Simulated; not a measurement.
# Cr3Rh: what the fields show

```cif
data_structure
_symmetry_space_group_name_H-M 'P 1'
_symmetry_Int_Tables_number 1
_cell_length_a 4.1895
_cell_length_b 4.1895
_cell_length_c 20.5240
_cell_angle_alpha 90.000
_cell_angle_beta 90.000
_cell_angle_gamma 120.000
_cell_volume 311.97
loop_
_atom_site_label
_atom_site_type_symbol
_atom_site_fract_x
_atom_site_fract_y
_atom_site_fract_z
_atom_site_occupancy
Cr1 Cr 0.66667 0.33333 0.20833 1
Cr2 Cr 0.33333 0.66667 0.54167 1
Cr3 Cr 0.00000 0.00000 0.87500 1
Cr4 Cr 0.00000 0.00000 0.12500 1
Cr5 Cr 0.66667 0.33333 0.45833 1
Cr6 Cr 0.33333 0.66667 0.79167 1
Cr7 Cr 0.33333 0.66667 0.16667 1
Cr8 Cr 0.00000 0.00000 0.50000 1
Cr9 Cr 0.66667 0.33333 0.83333 1
Rh1 Rh 0.00000 0.00000 0.25000 1
Rh2 Rh 0.66667 0.33333 0.58333 1
Rh3 Rh 0.33333 0.66667 0.91667 1
Cr10 Cr 0.33333 0.66667 0.04167 1
Cr11 Cr 0.00000 0.00000 0.37500 1
Cr12 Cr 0.66667 0.33333 0.70833 1
Cr13 Cr 0.33333 0.66667 0.29167 1
Cr14 Cr 0.00000 0.00000 0.62500 1
Cr15 Cr 0.66667 0.33333 0.95833 1
Cr16 Cr 0.00000 0.00000 0.00000 1
Cr17 Cr 0.66667 0.33333 0.33333 1
Cr18 Cr 0.33333 0.66667 0.66667 1
Rh4 Rh 0.66667 0.33333 0.08333 1
Rh5 Rh 0.33333 0.66667 0.41667 1
Rh6 Rh 0.00000 0.00000 0.75000 1
```

Space group Fm-3m (the run itself found R-3m); started from the BiF3 (D0_3) prototype, which need not be the ambient phase; computed pressure about −5 GPa in this cell; the program warned that a starting moment wasn't kept; spin-polarised.

Theory: DFT PBE, scalar-relativistic, plane waves, PAW.

The density is the valence pseudo-density of a PAW calculation; it isn't the true density close to the nuclei.

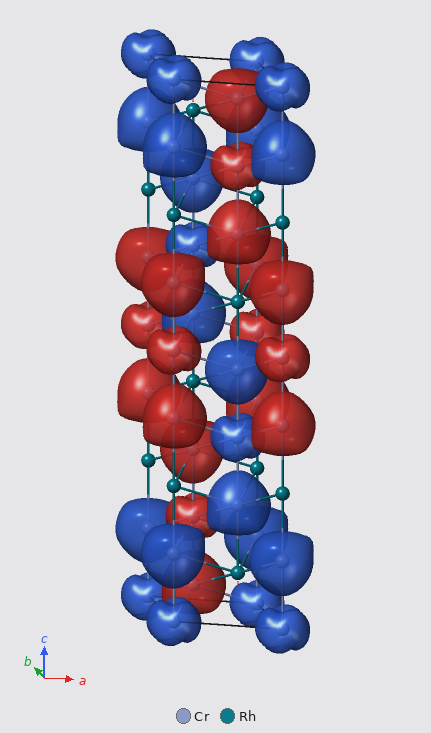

Figure 1. Isosurfaces of the spin density (up minus down) at +0.03 (blue) and −0.03 e/Å³ (red), seen slightly off an axis. Sticks mark near contacts.

Q: Which atoms carry the moments, and with what signs?

A: The largest spin moments sit on Cr: +1.5 μB (×6), +0.6 μB (×3), −0.6 μB (×3) and −1.5 μB (×6) in one cell of 24 atoms: antiferromagnetic in this solution, which needn't be the ground state, with some nearest magnetic neighbours parallel and some opposed. The cell of the calculation (8 atoms) carries 0.0 μB of net spin moment.

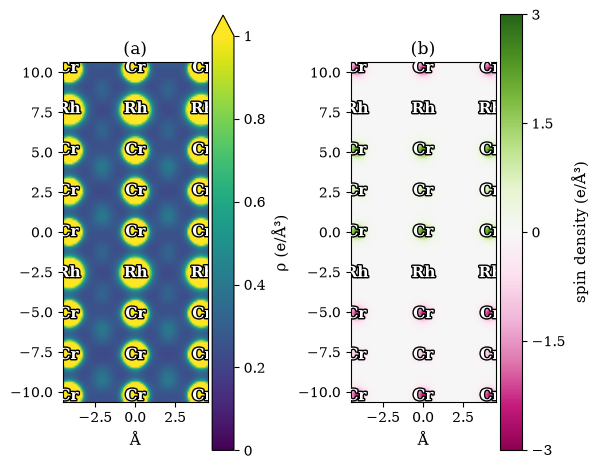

Figure 2. (a) valence pseudo-density; (b) magnetisation density (up minus down) on the (100) plane of the cell of the magnetic structure.

Q: Describe what can be read from this map.

A:
- The section cuts through Cr and Rh sites.
- Cr–Rh (2.57 Å): ρ is about 0.38 e/Å³ halfway.
- Cr–Cr (2.57 Å): ρ at the midpoint is about 0.32 e/Å³.
- Between the atoms the lowest density in this plane is 0.22 e/Å³.

Q: Does the calculation give a band gap?

A: It is metallic or semimetallic at this level of theory: no gap opens.

Time and hardware: the PBE single point behind this (8 atoms in its input) took 3.9 min on one thread of Intel Xeon at 2.5 GHz (Skylake/Cascade Lake), with a peak memory of 1.1 GiB. Command: `dft run input.yaml --threads 1 --pin off --max-ram 2560MiB --backend cpu --events-out ev --progress --plain --runs-dir out`. The host was shared, and the program was a development build.
